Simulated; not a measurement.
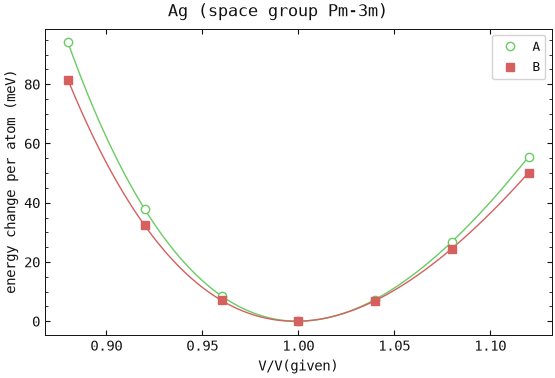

The figure shows the energy change per atom against V/V(given), with one curve for each functional, for Ag (space group Pm-3m). The labels are replaced by letters. In alphabetical order the cases are: PBE; r2SCAN.

Method: plane-wave DFT, scalar-relativistic PAW made under PBE with cores redone for the functional, no dispersion; the given relaxed cell is scaled uniformly, energy at zero smearing counts from the unscaled cell, pressure at the given Fermi-Dirac smearing is positive in compression. All runs: no spin polarisation.

- smearing width: 0.1 eV
- k mesh: 13×13×13

Which letter stands for which functional?

A: r2SCAN; B: PBE.

Time and hardware: 14 timed runs behind this needed 1.5 to 7.2 s of wall time each (median 4 s), on one thread of Intel Xeon Platinum 8259CL (Skylake/Cascade Lake). The hosts were shared, and the program was a development build.
